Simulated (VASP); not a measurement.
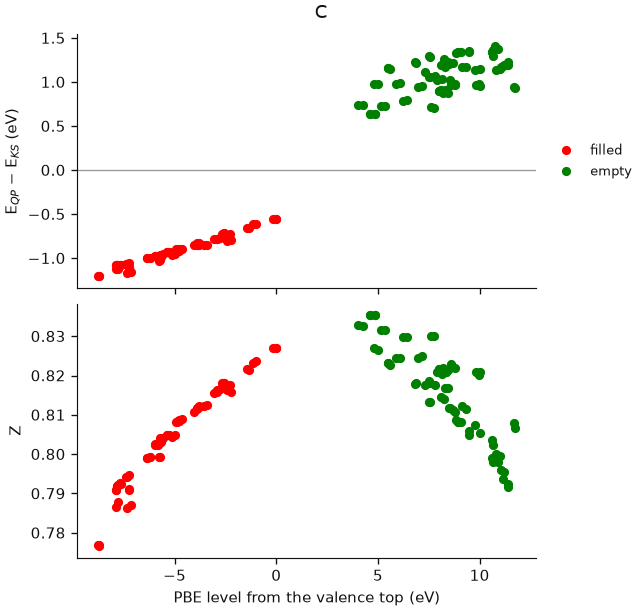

Quasiparticle corrections against the Kohn-Sham levels, at the k points for which they were computed, with the renormalisation factor Z below. System: C, space group I4_1/amd, 2 atoms in the cell, diamond type, uniaxial (z) strain +1.0%. Level of theory: G0W0 (first step of an eigenvalue-self-consistent GW0 run) on PBE, plane waves, PAW, 6×6×6 k mesh, 500 eV cutoff, Gaussian smearing of 0.01 eV; code VASP 6.6.1.

The gap on the mesh goes from 4.02 eV in PBE to 5.31 eV, an opening of 1.29 eV. The valence top moves by −0.55 eV and the conduction bottom by +0.74 eV. A rigid shift does poorly: within 3 eV of the edges the corrections spread by 0.2 eV among the filled and 0.6 eV among the empty levels. Z is 0.83 at the valence top and 0.83 at the conduction bottom.

These values hold for 47 empty bands and a screening cutoff of 150 eV on this mesh, not for the basis limit.
